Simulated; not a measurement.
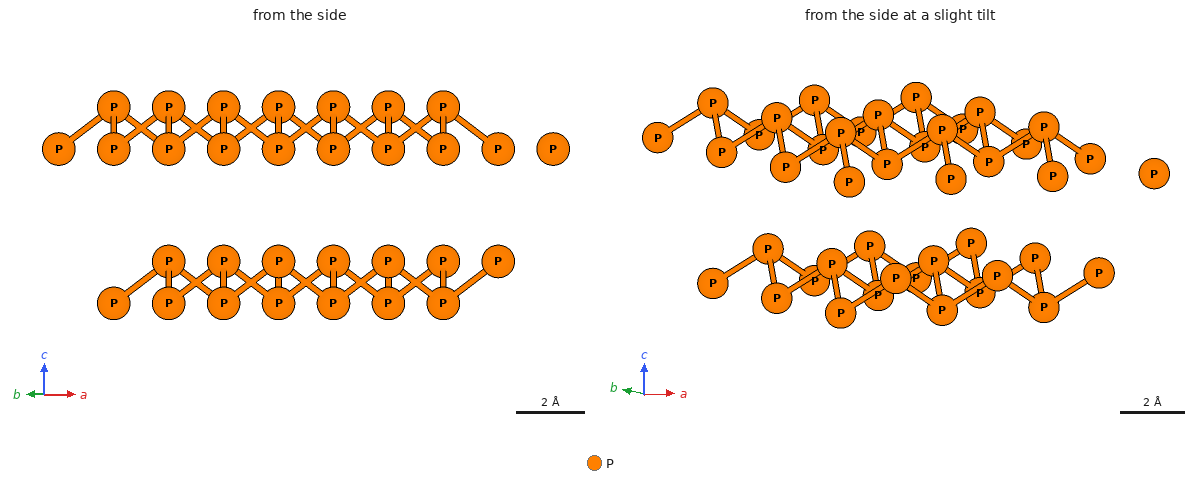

A ball-and-stick picture of a periodic slab, seen from the side and from the side at a slight tilt. The surface normal points up in side views; the vacuum is left out. 3×3 cells are drawn in the plane, with atoms at the edges repeated.

The cell holds 4 P.

> Read the thickness off the scale bar.

About 6 Å from the lowest to the highest atom.

> Name the atomic layers in order from the top face down.

Four planes: P / P / P / P.

> How is it built?

P is coordinated by three P in a trigonal pyramidal arrangement at about 2.3 Å. The contacts within bonding distance build P layers parallel to the surface.

Provenance: a structure type filled with this element by a generator (whether the element takes this form wasn't checked). A relaxation with DFT PBE+D3(BJ), scalar-relativistic, plane waves, PAW gave the geometry drawn.

Time and hardware: the PBE+D3(BJ) cell relaxation behind this (4 atoms in its input) needed 19 s (wall time) on one thread of Arm Neoverse V1, with a peak memory of 0.47 GiB. The host was shared, and the program was a development build.
